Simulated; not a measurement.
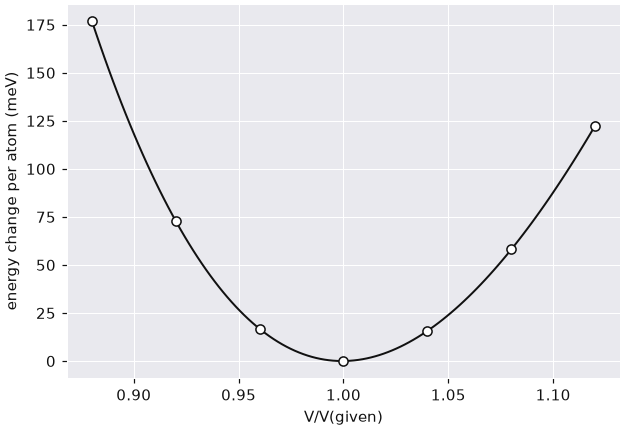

The plot gives the computed energy change per atom against V/V(given).

How it was computed, with an electronic-structure code: plane-wave DFT, scalar-relativistic PAW made under PBE with cores redone for the functional, no dispersion; the given relaxed cell is scaled uniformly, energy at zero smearing counts from the unscaled cell, pressure at the given Fermi-Dirac smearing is positive in compression. Level: LDA, no spin polarisation.

Q: For which of these solids was it computed?
A. Se, P6_3/mmc (No. 194), 21.0 Å³/atom
B. Nb, P6/mmm (No. 191), 17.5 Å³/atom
C. W, P6_3/mmc (No. 194), 15.8 Å³/atom
D. Si, P6_3/mmc (No. 194), 13.9 Å³/atom

A: B, Nb: energy change per atom from 0 meV to 177 meV, V0 17.45 Å³/atom, B0 186 GPa. The others give: Si, energy change per atom from 0.00 meV to 69.76 meV, V0 13.86 Å³/atom, B0 92.6 GPa; Se, energy change per atom from 0.00 meV to 99.73 meV, V0 21.05 Å³/atom, B0 82.7 GPa; W, energy change per atom from 0 meV to 265 meV, V0 15.73 Å³/atom, B0 309 GPa.

Time and hardware: 28 timed runs behind this (inputs of 2 to 4 atoms) needed 1.1 to 5.2 s of wall time each (median 2.1 s), on 2 threads of Arm Neoverse V1 (where recorded). Some hosts were shared, and the program was a development build.
